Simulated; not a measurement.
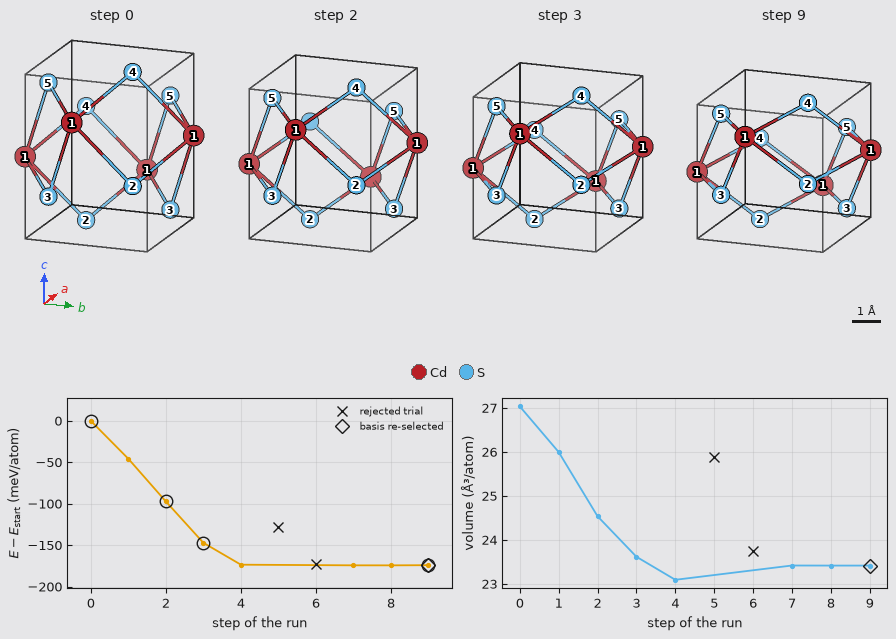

Frames of a relaxation of crystalline CdS₄ (a generated structure, set up in P4/mmm) (coarse preliminary run), marked on the history of the run. The picture is a ball-and-stick view of the cell of the calculation, seen from a free direction.

Method: DFT PBE, scalar-relativistic, plane waves, PAW. Settings: plane-wave cutoff 420 eV; k-point mesh 4 × 4 × 4; occupations gaussian; smearing width 0.1 eV; no spin polarisation; cell and atoms relaxed; force threshold 0.04 eV/Å; at most 70 steps.

### Describe the path.

The largest moves relative to the cell, 0.22 Å, are those of S2, S3, S4 and S5. S2 goes along +c. Cd stays in place. The volume changes by −13.4 %, with a = b 4.688 → 4.832 Å (+3.1 %), c 6.150 → 5.014 Å (−18.5 %). Among the contacts that change: Cd1–S2 3.170 → 2.853 Å, S2–S4 1.882 → 1.978 Å. The space group stays P4/mmm (No. 123). After 6 accepted moves (9 points after the start) the energy has fallen by 174 meV per atom. Largest force component: 1.6 eV/Å at the start, 0.00049 eV/Å at the end. The pressure goes from 0.88 to −0.01 GPa. The line search rejected the trial steps at points 5, 6 of the run, counted from 0. At 1 point the geometry stayed and the basis and grid were re-selected for the new cell (energy shift of 0.2 meV per atom at most each time). Energy changes below include the shifts from bases selected anew. From step 0 to 2: S atoms move most (0.12 Å), volume −9.2 %, energy −97.2 meV per atom. From step 2 to 3: S atoms move most (0.06 Å), volume −3.8 %, energy −49.8 meV per atom. From step 3 to 9: S atoms move most (0.06 Å), volume −0.8 %, energy −27.0 meV per atom.

```json
{"step": "0", "E − E(0), meV/atom": "0.00", "largest force component, eV/Å": "1.5911", "pressure, GPa": "0.88", "volume, Å³/atom": "27.036", "note": ""}
{"step": "1", "E − E(0), meV/atom": "-45.69", "largest force component, eV/Å": "0.8597", "pressure, GPa": "-0.56", "volume, Å³/atom": "25.998", "note": ""}
{"step": "2", "E − E(0), meV/atom": "-97.20", "largest force component, eV/Å": "0.5844", "pressure, GPa": "-0.56", "volume, Å³/atom": "24.538", "note": ""}
{"step": "3", "E − E(0), meV/atom": "-147.04", "largest force component, eV/Å": "0.3380", "pressure, GPa": "-0.20", "volume, Å³/atom": "23.618", "note": ""}
{"step": "4", "E − E(0), meV/atom": "-173.44", "largest force component, eV/Å": "0.1704", "pressure, GPa": "0.80", "volume, Å³/atom": "23.094", "note": ""}
{"step": "5", "E − E(0), meV/atom": "-128.14", "largest force component, eV/Å": "1.2524", "pressure, GPa": "-4.83", "volume, Å³/atom": "25.878", "note": "rejected"}
{"step": "6", "E − E(0), meV/atom": "-173.16", "largest force component, eV/Å": "0.2045", "pressure, GPa": "-0.20", "volume, Å³/atom": "23.756", "note": "rejected"}
{"step": "7", "E − E(0), meV/atom": "-174.22", "largest force component, eV/Å": "0.0519", "pressure, GPa": "-0.08", "volume, Å³/atom": "23.419", "note": ""}
{"step": "8", "E − E(0), meV/atom": "-174.24", "largest force component, eV/Å": "0.0002", "pressure, GPa": "0.00", "volume, Å³/atom": "23.417", "note": ""}
{"step": "9", "E − E(0), meV/atom": "-174.04", "largest force component, eV/Å": "0.0005", "pressure, GPa": "-0.01", "volume, Å³/atom": "23.417", "note": "same geometry, new basis"}
```

Time and hardware: the PBE cell relaxation behind this (5 atoms in its input) took 39 s (wall time) on one thread of Intel Xeon Platinum 8259CL (Skylake/Cascade Lake), with a peak memory of 0.46 GiB. The command was `dft run input.yaml --threads 1 --pin off --max-ram 2560MiB --backend cpu --events-out ev --progress --plain --runs-dir out`. The host was shared, so the time is rough. The program was a development build.
